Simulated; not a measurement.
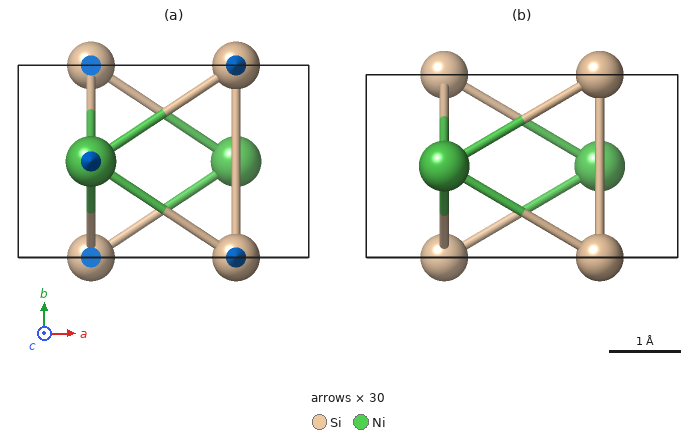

The structure of solid SiNi (built on the AuCd (B19)_51 type) (coarse preliminary run) before (left) and after (right) a relaxation, at one scale. The blue arrows give the displacements (the part carried along by the change of the cell is left out), 30 times their true length.

A ball-and-stick model of the cell of the calculation, seen along the c axis.

Case: AuCd (B19) type (Pmma, No. 51).

Computed with an electronic-structure code, DFT PBE, scalar-relativistic, plane waves, PAW.

Input
```yaml
crystal:
  lattice:
    - [4.1030228368, 0.0, 0.0]
    - [0.0, 2.7152357008, 0.0]
    - [0.0, 0.0, 4.1892207956]
  atoms:
    - { symbol: Si, position: [0.75, 0.0, 0.687] }
    - { symbol: Si, position: [0.25, 0.0, 0.313] }
    - { symbol: Ni, position: [0.75, 0.5, 0.188] }
    - { symbol: Ni, position: [0.25, 0.5, 0.812] }
basis:
  ecutwfc: 420
kpoints:
  mp_grid: { grid: [4, 6, 4] }
hamiltonian:
  xc: pbe
scf:
  occupations: { method: gaussian, width: 0.1 }
  lower_state_search: "off"
output:
  forces: true
  stress: true
  eigenvalues: true
relax:
  adjacent_minimum: "off"
  f_tol: 0.04
  max_steps: 70
  cell: { stress_tol: 0.4 }
```

Run as
```bash
dft run input.yaml --threads 1 --pin off --max-ram 2560MiB --backend cpu --events-out ev --progress --plain --runs-dir out
```

> What changed between the two?

The energy falls by 40.4 meV per atom in 6 accepted moves (7 points after the start). Largest force component: 0.58 eV/Å at the start, 0.015 eV/Å at the end. The pressure goes from −3.14 to 0.11 GPa. The SCF was repeated once at an unchanged geometry on a basis and grid sized afresh for the cell, which shifted the energy by 0.1 meV per atom at most. The largest moves relative to the cell, 0.034 Å, are those of Ni3 and Ni4. Ni4 goes along +c. By element the largest moves are Ni 0.034 Å, Si 0.016 Å. The drawn cell changes as follows: a 4.103 → 4.399 Å (+7.2 %), b 2.715 → 2.584 Å (−4.8 %), c 4.189 → 4.045 Å (−3.4 %); the volume changes by −1.5 %. Near-neighbour distances that change, for instance: Si1–Ni3 2.500 → 2.361 Å, Si1–Si1 2.715 → 2.584 Å, Ni3–Ni3 2.715 → 2.584 Å, Si1–Ni4 2.515 → 2.604 Å. The space group stays Pmma (No. 51). Cost: 20 s on 1 thread of Intel(R) Xeon(R) Platinum 8488C (Sapphire Rapids), with other jobs on the host, peak memory 0.41 GiB.

Limits of the set-up: the k-point mesh may be coarse for a cell with partly filled bands.
